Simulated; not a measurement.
Fe: single-point calculation

Fe (P6/mmm, 1 atom in the cell), computed with DFT, PBE, PAW with the program's default frozen-core files, scalar-relativistic, spin-polarised.

It belongs to a series of runs on one base structure; here: volume scaled by 0.8, PAW files. Figures and captions count atoms from 1; the log counts them from 0 in places.

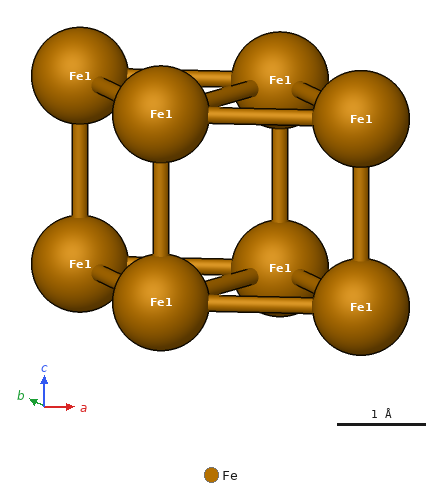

**Figure 1.** The input geometry (ball-and-stick view of the cell of the calculation, seen slightly off an axis; atoms are numbered from 1 in the order of the input).

### Key numbers

```tsv
quantity	value
outcome	converged
space group (tolerance 0.01 Å)	P6/mmm (191)
electrons treated	16
free energy	−4479.7237 eV
Fermi energy	21.499 eV
net moment of the cell	1.81 μB
integrated absolute moment	1.85 μB
pressure	47.34 GPa
largest force (length of the vector)	under 0.001 eV/Å
hardware	1 thread of Arm Neoverse V2, 24 GiB of memory available, shared host
wall time	9 s
peak memory	0.35 GiB
```

The cell is under a pressure of 47 GPa at this level, so it is not at its volume of zero pressure.

### Input file
```yaml
crystal:
  lattice:
    - [2.3057350808, 0.0, 0.0]
    - [-1.1528675404, 1.9968251543, 0.0]
    - [0.0, 0.0, 2.202600379]
  atoms:
    - { symbol: Fe, position: [0.0, 0.0, 0.0], spin: 2.5 }
magnetization:
  spin_polarized: true
kpoints:
  mp_grid: { grid: [18, 18, 16] }
scf:
  occupations: { method: fermi_dirac, width: 0.08 }
hamiltonian:
  xc: pbe
  pseudopotentials: { kind: paw }
output:
  forces: true
  stress: true
  eigenvalues: true
  populations: true
```

Launch command:
```bash
dft run input.yaml --threads 1 --pin off --max-ram 3072MiB --backend cpu --events-out ev --progress --plain --runs-dir out
```

### Log
```
Engine: dft, aarch64-unknown-linux-gnu
Pseudopotentials: kind: paw
Pseudopotential: Fe, paw, valence charge 16, recommended cutoff 420 eV (normal), Fe.paw
Functional definition: PBE
  parameter kappa = 0.804
  parameter beta = 0.06672455060314922
  exchange = pbe_x(kappa = kappa, mu = beta*pi^2/3)
  correlation = pbe_c(beta = beta)
Crystal: 1 atoms, lattice volume = 10.141 Å³
Basis set: ecut = 420 eV, 199 PW (Γ), exchange–correlation on 32×32×30 points (8 copies of the dense FFT grid, shifted against one another)
Bands: 14, of which v1, the nominal top of the filled ones, is band 8 counted from 1 (7 counted from 0)
Symmetry: 24 space group operations
Space group: P6/mmm (ITA 191), of the structure as read, at distance tolerance 2.2e-5 Å
Magnetic group: BNS 191.233 (UNI 1463), of the structure as read, at distance tolerance 2.2e-5 Å
k-points: 333 of 5184
Non-local potential: Fe, projectors of the file, l = 0: 3, l = 1: 2, l = 2: 3, l = 3: 1
PAW form: soft (Blöchl's): semilocal exchange-correlation on the pseudo side does not see the compensation charge
PAW one-centre angular grid: Fe, 590 points (default); XC on 64 Gauss nodes
Initial density: superposition of atomic densities (chi_scale 0.1, normalization cell)
Starting moments: Σ|m| = 2.5 μB on 1 of 1 site
Initial wavefunctions: pseudopotential atomic-orbital guess
Functional: x = pbe(κ = 0.804, μ = 0.2195149727645171), c = pbe(β = 0.06672455060314922)
SCF iter   1: F=—  HF=-4479.308620 eV  |F-HF|=—  |Δ(HF+E_count)|=         —  Δρ=1.73e-1 (↑1.73e-1 ↓6.11e-2)  dr2=1.73e0  dr2_m=9.23e-1  M=1.576 μB ∫|m|=1.585 μB  β_m=0.30  ethr=3.10e-3  ⟨swp⟩=4.9  Hψ=46325  notcnv=0
Mixer restart at iter 1: flushing history
preconditioner: auto → none  [metal: Δε(μ)=0.009 eV  Ē_g=15.719 eV  σ=0.080 eV  W_gap=0.03  n_scr=2 (ndim 8)  ℏωp=33.0 eV  f_vac=0.000  D(μ)=1.34/eV (n_scr^D=20)  sad-step TF]
SCF iter   2: F=—  HF=-4478.728434 eV  |F-HF|=—  |Δ(HF+E_count)|=   5.80e-1  Δρ=4.45e-2 (↑4.45e-2 ↓3.77e-2)  dr2=1.04e-1  dr2_m=1.19e-1  M=1.850 μB ∫|m|=1.865 μB  β_m=0.35  ethr=3.10e-3  ⟨swp⟩=3.1  Hψ=20370  notcnv=0  defer=408
SCF iter   3: F=—  HF=-4479.199936 eV  |F-HF|=—  |Δ(HF+E_count)|=   4.72e-1  Δρ=2.25e-2 (↑1.53e-2 ↓2.25e-2)  dr2=8.20e-3  dr2_m=2.92e-2  M=1.897 μB ∫|m|=1.920 μB  β_m=0.61  ethr=6.49e-4  ⟨swp⟩=2.0  Hψ=12635  notcnv=0  defer=412
SCF iter   4: F=—  HF=-4479.683773 eV  |F-HF|=—  |Δ(HF+E_count)|=   4.84e-1  Δρ=7.07e-3 (↑4.45e-3 ↓7.07e-3)  dr2=4.46e-3  dr2_m=2.03e-3  M=1.848 μB ∫|m|=1.880 μB  β_m=0.80  ethr=5.12e-5  ⟨swp⟩=2.8  Hψ=19938  notcnv=0  defer=412
SCF iter   5: F=—  HF=-4479.723714 eV  |F-HF|=—  |Δ(HF+E_count)|=   3.99e-2  Δρ=3.06e-3 (↑3.06e-3 ↓1.68e-3)  dr2=1.38e-4  dr2_m=5.08e-4  M=1.816 μB ∫|m|=1.852 μB  β_m=0.73  ethr=2.79e-5  ⟨swp⟩=2.2  Hψ=19577  notcnv=0  defer=458
SCF iter   6: F=—  HF=-4479.723833 eV  |F-HF|=—  |Δ(HF+E_count)|=   1.19e-4  Δρ=2.66e-3 (↑2.66e-3 ↓8.40e-4)  dr2=2.68e-4  dr2_m=2.61e-4  M=1.812 μB ∫|m|=1.849 μB  β_m=0.86  ethr=8.60e-7  ⟨swp⟩=2.2  Hψ=13885  notcnv=0  defer=458
SCF iter   7: F=—  HF=-4479.723727 eV  |F-HF|=—  |Δ(HF+E_count)|=   1.06e-4  Δρ=3.80e-4 (↑3.37e-4 ↓3.80e-4)  dr2=8.65e-7  dr2_m=1.14e-5  M=1.813 μB ∫|m|=1.850 μB  β_m=0.93  ethr=8.60e-7  ⟨swp⟩=2.6  Hψ=13658  notcnv=0  defer=458
SCF iter   8: F=—  HF=-4479.723727 eV  |F-HF|=—  |Δ(HF+E_count)|=   1.89e-7  Δρ=1.47e-4 (↑7.02e-5 ↓1.47e-4)  dr2=1.48e-6  dr2_m=7.53e-7  M=1.811 μB ∫|m|=1.849 μB  β_m=0.87  ethr=5.41e-9  ⟨swp⟩=2.0  Hψ=14627  notcnv=0  defer=458
SCF iter   9: F=—  HF=-4479.723728 eV  |F-HF|=—  |Δ(HF+E_count)|=   6.36e-7  Δρ=2.27e-5 (↑2.27e-5 ↓1.03e-5)  dr2=1.23e-8  dr2_m=2.35e-8  M=1.812 μB ∫|m|=1.849 μB  β_m=0.86  ethr=5.41e-9  ⟨swp⟩=2.5  Hψ=13576  notcnv=0  defer=458
SCF iter  10: F=-4479.723728 eV  HF=-4479.723728 eV  |F-HF|=8.28e-11  |Δ(HF+E_count)|=   1.69e-9  Δρ=1.84e-6 (↑1.84e-6 ↓1.20e-6)  dr2=2.86e-11  dr2_m=2.07e-10  M=1.812 μB ∫|m|=1.849 μB  ethr=7.71e-11  ⟨swp⟩=4.5  Hψ=32645  notcnv=0
SCF 1 converged in 10 iterations: F = -4479.723728 eV  dr2 = 2.86e-11
  greatest PAW one-centre occupation: 1.002 electrons in one spin orbital (limit 2), on the Fe atom at site 0 (counted from 0), in its partial waves of l = 1
```

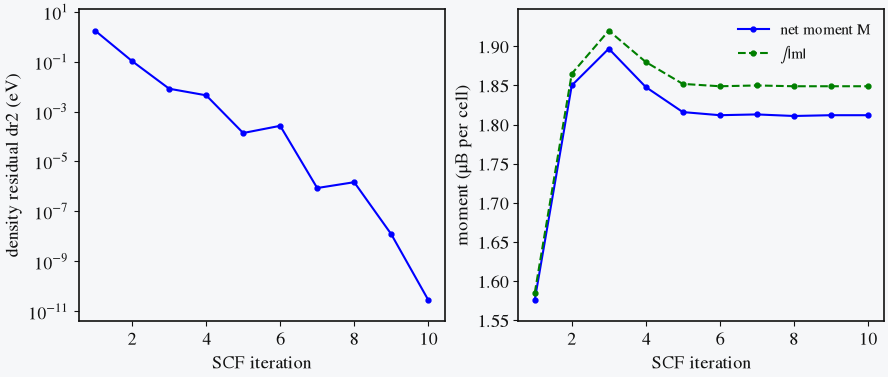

**Figure 2.** Convergence of the self-consistent field: density residual dr2 and magnetic moment against the SCF iteration. The residual falls almost steadily, with no more than small rises. The net moment goes from 1.6 to 1.8 μB per cell.

```
SCF converged after 10 iterations
Magnetization: 1.8117 μB (8.9059 up, 7.0941 down)
Absolute magnetization: 1.8490 μB (∫|ρ↑−ρ↓|, with the PAW one-centre terms)
Spin contamination: 0.0149 ħ² per cell (⟨S²⟩ above its minimum at these occupations)
Per-site moments (μB) at R_I (Å): [(1.7597453619866443, 0.9085726563375001)]
Free energy (F): -4479.723728 eV
Harris-Foulkes:  -4479.723728 eV  (|F-HF|=8.28e-11)
Internal energy: -4479.700905 eV  (E = F + TS)
E sigma→0 (E₀):  -4479.712317 eV
Entropy (-TS):   -0.022823 eV (-22.823 meV/atom)
Fermi energy:    21.498993 eV
--- Per-component energies (eV) ---
  E_band       = -170.654440
  E_kinetic    = 357.577304
  E_local      = -1975.326580  (includes V_loc(G=0)·N_el)
  E_nonlocal   = 218.479134
  E_hartree    = 841.677513
  E_xc         = -119.525861
  E_vxc        = -154.039002  (∫ρ·V_xc dr)
  E_paw        = -1367.259145  (= ΣΔE_a)
  E_vpaw       = -300.700660  (= ΣTr[D̂ρ^β])
  E_aug_tail   = 0.000619  (compensation charges beyond the density's cutoff)
  E_ewald      = -2435.323890
  E_smearing   = -0.022823  (= −TS)
  E_closure    = 0.000000  (closes the sum)
  Σ components = -4479.723728   (vs F -4479.723728, Δ=0.00e0)
--- Forces (eV/Å), atoms counted from 1 ---
  atom   1  Fe    -0.00000000     0.00000000     0.00000000
  max |Σ_I F_I| component: 4.11e-33 eV/Å
--- Stress (GPa, compression-positive) ---
       47.347309      -0.000000       0.000000
        0.000000      47.347309       0.000000
        0.000000       0.000000      47.324474
  P = ⅓ Tr σ = 47.3397 GPa (473.397 kbar)
--- Band table (eV; the first three rows and the last of 666) ---
  k-point 0 ↑: bands = ["-66.6936", "-32.3691", "-32.2479", "-32.2479", "12.1389", "16.7086", "19.0568", "19.0568", "21.4969", "21.4969", "42.4033", "44.2386", "48.6097", "50.6598"]
  k-point 1 ↑: bands = ["-66.6887", "-32.4013", "-32.2452", "-32.2452", "12.2737", "16.7921", "19.0734", "19.0734", "21.4306", "21.4306", "41.0601", "44.3489", "50.0086", "50.8845"]
  k-point 2 ↑: bands = ["-66.6747", "-32.4928", "-32.2375", "-32.2375", "12.6668", "17.0361", "19.1211", "19.1211", "21.2444", "21.2444", "38.5489", "44.6783", "51.5486", "51.5486"]
  k-point 332 ↓: bands = ["-64.2911", "-30.8200", "-30.7443", "-30.7443", "18.5683", "18.5683", "20.8253", "20.8253", "24.1424", "33.3680", "35.7041", "35.7041", "37.2712", "37.2712"]
--- Löwdin populations: 1 site ---
  site symbol       q [e]    m [muB]
     0     Fe     15.8109     1.8400
  spilling = 0.011821 (of n_electrons = 16.000000)
```

### File populations.tsv
```
# site	symbol	l	j	q_up	q_dn
# orbitals = lowdin
# n_electrons = 16.000000
# spilling = 0.011821
0	Fe	0_3S	-	0.988488	0.988658
0	Fe	0_4S	-	0.433592	0.425847
0	Fe	1_3P	-	2.996676	2.995410
0	Fe	2_3D	-	4.406688	2.575503
```

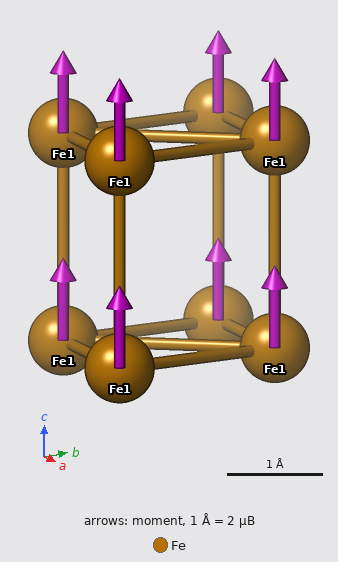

**Figure 3.** Magnetic moments of the sites as pink arrows (ball-and-stick view of the cell of the calculation, seen slightly off an axis; atoms are numbered from 1 in the order of the input); small moments hardly show. The run is collinear, so the axis drawn is arbitrary. Site moments: Fe1 (1.76 μB). They are counted near the atoms and needn't add up to the moment of the cell.
